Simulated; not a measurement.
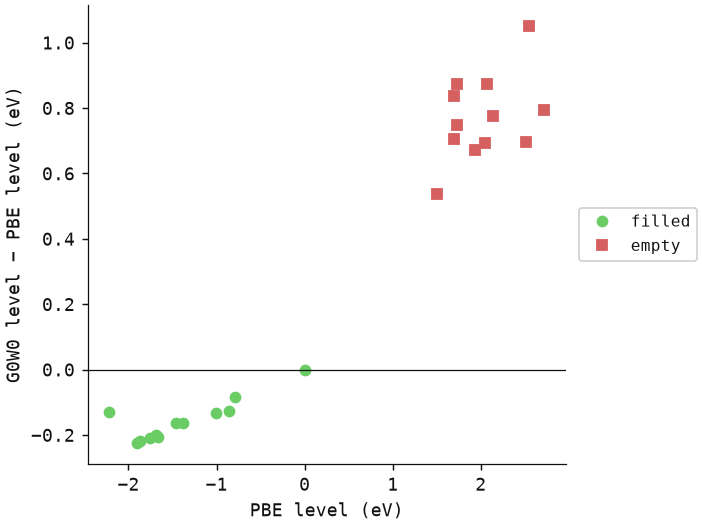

Change of each level from PBE to G0W0 against its PBE energy, both sets counted from their own valence top.

System: YTlS2, space group R-3m (No. 166), 4 atoms in the primitive cell, relaxed with r2SCAN; a = 4.020 Å, c = 22.495 Å (hexagonal axes). Starting point: PBE, built-in PAW set, no spin polarisation, no spin-orbit coupling, 4×4×4 k mesh, 420 eV cutoff, fixed occupations. Many-body step: G0W0 with empty bands 170, screening cutoff 80 eV and frequency treatment contour deformation.

**By how much does the gap open?**

Over the k points that were corrected, the smallest gap goes from 1.51 eV in PBE (Z to F) to 2.04 eV in G0W0 (Z to F), a change of +0.53 eV (+36 %).

**Is the valence band stretched or squeezed?**

Down to 2.2 eV under the top, the filled levels drop by about 0.09 eV more for each eV of depth, so the valence band is stretched by about 9 %.

**Is the correction a rigid shift of the empty levels?**

Counted from the valence top, the lowest empty level moves by +0.70 eV at Z, +0.87 eV at L and +0.53 eV at F; over the 6 points that were corrected the shifts run from +0.53 to +0.87 eV: a spread of 0.34 eV on a mean of 0.73 eV, so one scissor shift doesn't describe this level. Only two empty levels a point were corrected, so a higher one could drop under them. The top filled level also moves against the valence top, by −0.22 eV at F.

| k point | PBE direct gap (eV) | G0W0 direct gap (eV) |
| --- | --- | --- |
| Z | 2.51 | 3.21 |
| L | 2.58 | 3.58 |
| F | 3.37 | 4.13 |

The k mesh is coarse (spacing up to 0.46 Å⁻¹), so the values aren't converged. Spin-orbit coupling is left out, which matters for Tl. The cell was built by a generator and needn't be a form met in nature. Bands, cutoffs and mesh are finite, so these values aren't at the basis limit.

Timing: the run behind this (4 atoms in its input) took 2 min (wall time) on 2 threads of Arm Neoverse V1, with a peak memory of 0.54 GiB. Launch command: `dft run input.yaml --threads 2 --pin off --max-ram 3686MiB --backend cpu --events-out ev --progress --plain --runs-dir out`. The host was shared, so the time is rough. The program was a development build.
